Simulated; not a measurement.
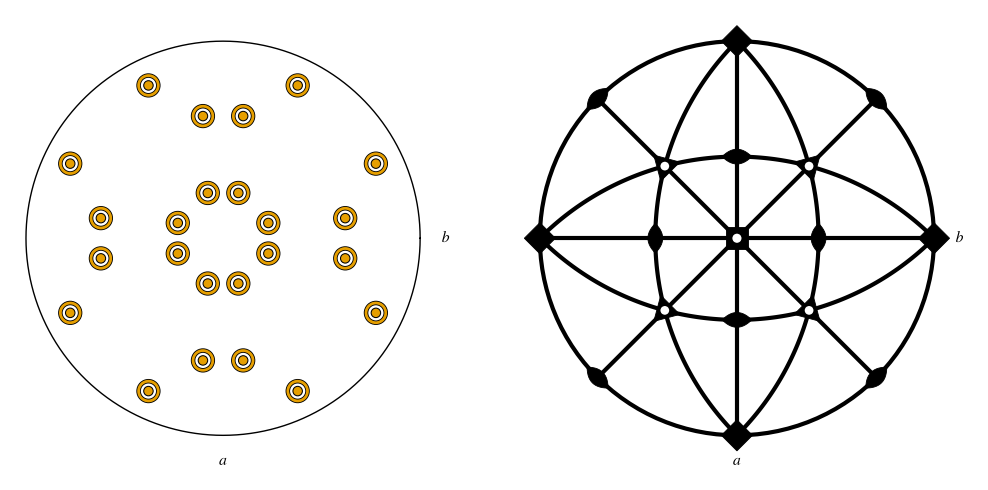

Stereographic projection: filled dots lie in the upper hemisphere, open rings in the lower; heavy lines are mirror planes (a heavy rim: a mirror in the plane of the page); lens, triangle, square and hexagon are 2-, 3-, 4- and 6-fold axes, a lens in an open square is −4, a triangle in an open hexagon −6; thin dashed diameters join the ends of axes that lie in the page; a small open circle marks inversion. The c axis points at the viewer. Left: one general form; right: the symmetry elements. Computed from the symmetry operations of a computed or model structure of composition BaF2, which need not be its known form.

Question: Name the crystal class.

Answer: m-3m (Oh), order 48, cubic system: three fourfold axes, four threefold axes, six twofold axes, nine mirror planes, an inversion centre.

Question: Can such a crystal be piezoelectric, pyroelectric or chiral?

Answer: It is centrosymmetric, so neither piezoelectric nor pyroelectric; it is not chiral.

Time and hardware: the PBE relaxation behind this (3 atoms in its input) needed 0.88 s of wall time on 2 threads (processor not recorded). The program was a development build.
